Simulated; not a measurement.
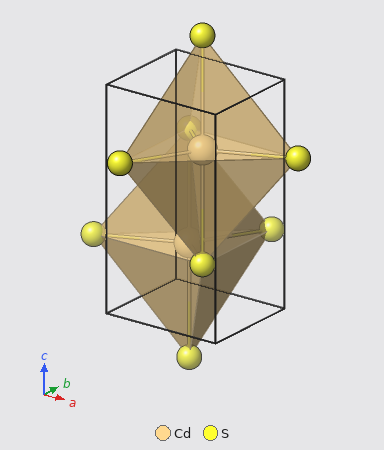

Polyhedral model, viewed slightly off an axis. The wireframe shows the conventional unit cell. A few atoms beyond the faces are included.

CdS, space group P6_3/mmc (No. 194), a = 4.409 Å, b = 4.409 Å, c = 5.748 Å, α = 90.00°, β = 90.00°, γ = 120.00°. The cell started as a structure type filled with these elements by a generator (whether the compound takes this form wasn't checked). Earlier steps of the study may have refined or changed the cell and positions. A calculation with the program used it as input.

This one geometry was computed with an electronic-structure code (DFT, plane waves, PAW) at six levels of theory: dielectric-dependent PBE0 (fraction 1/eps_inf of PBE), PBE0, HSE06, r2SCAN, LDA and PBE. It was relaxed beforehand with r2SCAN.

Q: Which level gives the highest pressure at this volume, and what does that say about its equilibrium volume?

A: Highest: PBE (1.4 GPa), which points to the largest equilibrium volume. Lowest, with the smallest volume: LDA (-3.9 GPa). Levels within 0.5 GPa of each other can't be told apart.

Q: How does the band gap change with the level of theory?

A: LDA: a gap of 0.72 eV, indirect; PBE: a gap of 1.00 eV, indirect; r2SCAN: a gap of 1.48 eV, indirect; dielectric-dependent PBE0 (fraction 1/eps_inf of PBE): a gap of 2.02 eV, indirect; HSE06: a gap of 2.07 eV, indirect; PBE0: a gap of 2.75 eV, indirect.

Q: Collect the results in a table.

A:
| level | cutoff (eV) | k-mesh of the run's cell | gap (eV) | pressure (GPa) |
| --- | --- | --- | --- | --- |
| dielectric-dependent PBE0 (fraction 1/eps_inf of PBE) | 420 | 6×6×4 | 2.02 | 0.5 |
| PBE0 | 420 | 6×6×4 | 2.75 | 0.0 |
| HSE06 | 420 | 6×6×4 | 2.07 | 0.1 |
| r2SCAN | 500 | 6×6×4 | 1.48 | 0.0 |
| LDA | 420 | 6×6×4 | 0.72 | -3.9 |
| PBE | 420 | 6×6×4 | 1.00 | 1.4 |

Gaps are taken on the k-mesh, the band path or extra points of each run.

Time and hardware: 6 timed runs behind this (inputs of 4 atoms) took 3 s to 4.4 min of wall time each (median 1.8 min), on 2 threads (processor not recorded). For example: LDA single point, 3 s; PBE band structure, 7.3 s; r2SCAN single point, 10 s; PBE0 single point, 3.4 min; HSE06 single point, 4.2 min. This isn't a like-for-like benchmark. The program was a development build.
